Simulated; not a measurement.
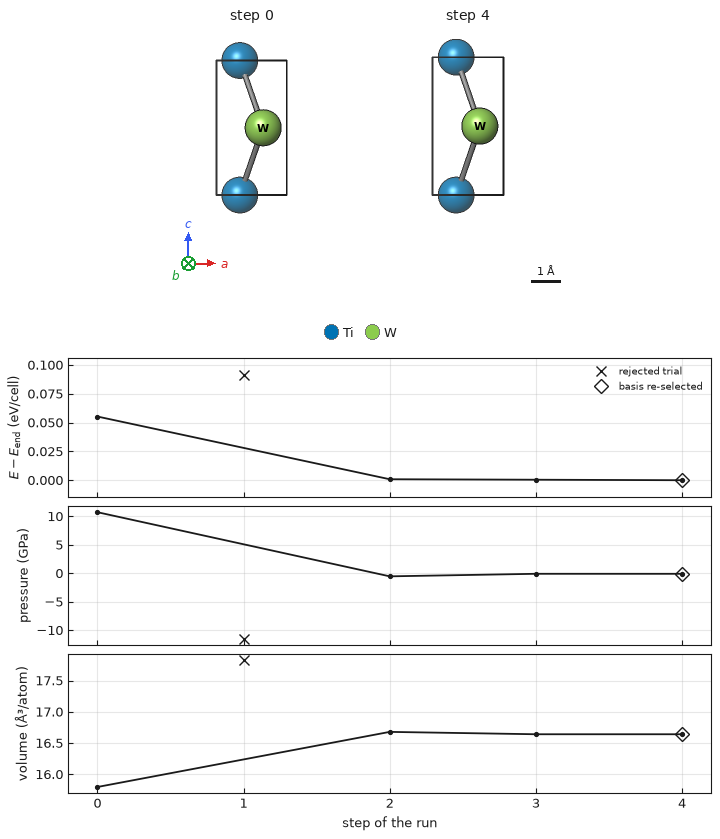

First and last geometry of a relaxation of solid TiW (a generated structure, set up in P-6m2) (coarse preliminary run), with the history of the run. Style: ball-and-stick. Shown: the cell of the calculation, along the b axis.

These are results of DFT PBE, scalar-relativistic, plane waves, PAW, not measurements.

The input:
```yaml
crystal:
  lattice:
    - [2.79943355, 0.0, 0.0]
    - [-1.39971677, 2.42438057, 0.0]
    - [0.0, 0.0, 4.65511409]
  atoms:
    - { symbol: Ti, position: [0.33333333, 0.66666667, 0.0] }
    - { symbol: W, position: [0.66666667, 0.33333333, 0.5] }
basis:
  ecutwfc: 420
kpoints:
  mp_grid: { grid: [6, 6, 4] }
hamiltonian:
  xc: pbe
scf:
  occupations: { method: gaussian, width: 0.1 }
  lower_state_search: "off"
output:
  forces: true
  stress: true
  eigenvalues: true
relax:
  adjacent_minimum: "off"
  f_tol: 0.04
  max_steps: 70
  cell: { stress_tol: 0.4 }
```

Run as
```bash
dft run input.yaml --threads 1 --pin off --max-ram 2560MiB --backend cpu --events-out ev --progress --plain --runs-dir out
```

What do the curves and the structures tell?

Answer. It converged. The energy falls by 55.2 meV per cell of the calculation in 2 accepted moves (4 points after the start). All forces vanish by symmetry, so only the cell relaxes. The pressure goes from 10.72 to −0.10 GPa. The line search rejected the trial step at point 1 of the run, counted from 0. At 1 point the geometry stayed and the basis and grid were re-selected for the new cell (energy shift of 0.4 meV per cell of the calculation at most each time). No atom moves by more than 0.005 Å relative to the cell. The volume changes by +5.3 %, with a = b 2.799 → 2.838 Å (+1.4 %), c 4.655 → 4.772 Å (+2.5 %). Some distances before and after: Ti1–W2 2.834 → 2.894 Å, Ti1–Ti1 2.799 → 2.838 Å, W2–W2 2.799 → 2.838 Å. The space group stays P-6m2 (No. 187). The run took 3.5 s on 1 thread of AMD EPYC 9R45 96-Core Processor (Zen 5) (shared host), peak memory 0.35 GiB.

```
step  E − E(0), meV/atom  pressure, GPa  volume, Å³/atom                      note
   0                0.00          10.72           15.797                          
   1               18.17         -11.52           17.824                  rejected
   2              -27.20          -0.54           16.679                          
   3              -27.41          -0.09           16.641                          
   4              -27.62          -0.10           16.641  same geometry, new basis
```

Limits of the set-up: the k-point mesh may be coarse for a cell with partly filled bands.
